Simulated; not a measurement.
```cif
data_structure
_symmetry_space_group_name_H-M 'P 1'
_symmetry_Int_Tables_number 1
_cell_length_a 2.9499
_cell_length_b 2.9499
_cell_length_c 3.6537
_cell_angle_alpha 90.000
_cell_angle_beta 90.000
_cell_angle_gamma 90.000
_cell_volume 31.79
loop_
_atom_site_label
_atom_site_type_symbol
_atom_site_fract_x
_atom_site_fract_y
_atom_site_fract_z
_atom_site_occupancy
Ti1 Ti 0.00000 0.00000 0.00000 1
O1 O 0.00000 0.00000 0.50000 1
```

Space group P4/mmm; a generated structure, not necessarily the stable one.

Method: Kohn-Sham DFT of a periodic cell, PBEsol, built-in PAW.

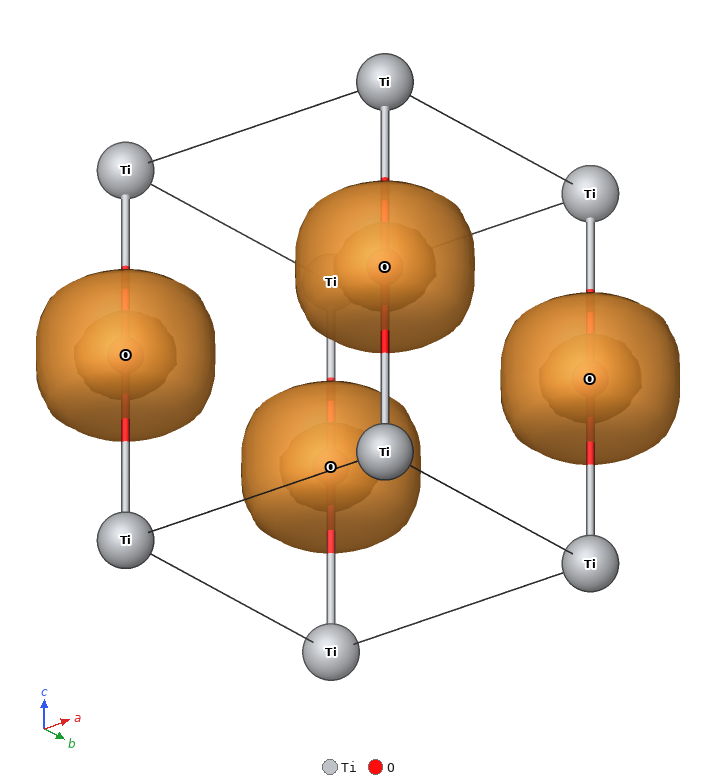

TiO. Isosurface of the electron localisation function at 0.75 (orange), seen at an oblique angle. Core shells and regions of very low density are left out. Sticks mark near contacts.

In a PAW calculation such maps are meaningful between the atoms, not at the nuclei.

**Describe the localisation domains.**

The surface consists of one region wrapped around O (its valence shell), counted in one cell of 2 atoms. Regions shared between cells count once.

Values along some short contacts:
Ti–O (1.83 Å): the ELF peaks at about 0.85 in the valence shell of O, 0.5 Å from its nucleus, and drops to about 0.25 between the two atoms; no shared electron pair shows on this line.

**Does the calculation give a band gap?**

It has no gap at the Fermi level in this calculation; for some compounds with open d or f shells that is a failure of the functional, or of the magnetic order tried, and not a property.

The PBEsol cell relaxation behind this (2 atoms in its input) took 7.2 s (wall time) on 2 threads of Arm Neoverse V2, with a peak memory of 0.32 GiB. Launch command: `dft run input.yaml --threads 2 --pin off --max-ram 5632MiB --backend cpu --events-out ev --progress --plain --runs-dir out`. The host was shared, and the program was a development build.
